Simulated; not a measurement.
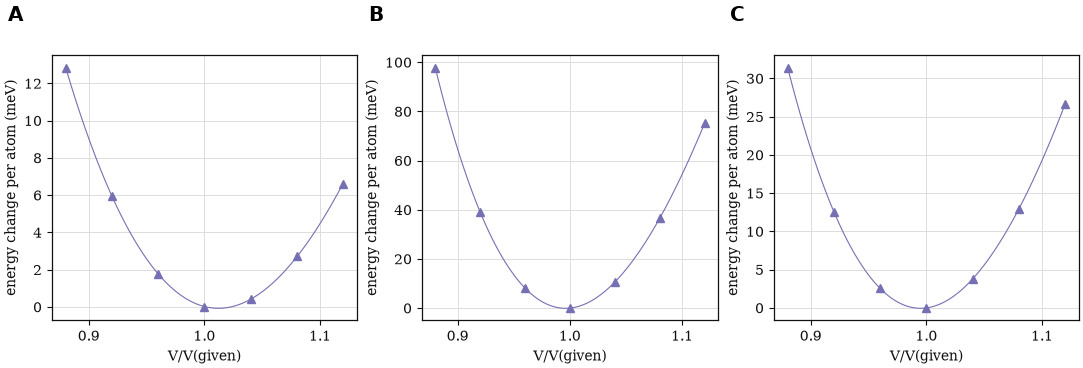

Each panel shows the energy change per atom against V/V(given) for one of these solids: Cr, Fd-3m (No. 227), 15.1 Å³/atom; Cs, Pm-3m (No. 221), 106.3 Å³/atom; Sr, P6_3/mmc (No. 194), 49.0 Å³/atom.

Computed with an electronic-structure code: plane-wave DFT, scalar-relativistic PAW made under PBE with cores redone for the functional, no dispersion; the given relaxed cell is scaled uniformly, energy at zero smearing counts from the unscaled cell, pressure at the given Fermi-Dirac smearing is positive in compression. Level: LDA, no spin polarisation.

Match the panels to the solids.

Answer. A is Cs (energy change per atom from 0.00 meV to 12.84 meV, V0 107.6 Å³/atom, B0 1.97 GPa); B is Cr (energy change per atom from 0.00 meV to 97.87 meV, V0 15.04 Å³/atom, B0 126 GPa); C is Sr (energy change per atom from 0.00 meV to 31.43 meV, V0 48.76 Å³/atom, B0 13.1 GPa).

For Cr, limits of the calculation: held non-magnetic: a magnetic state may lie lower.

Time and hardware: 21 timed runs behind this took 1 to 4.2 s of wall time each (median 2.5 s), on 2 threads of Arm Neoverse V1 or Intel Xeon Platinum 8259CL (Skylake/Cascade Lake), where recorded. Some hosts were shared, and the program was a development build.
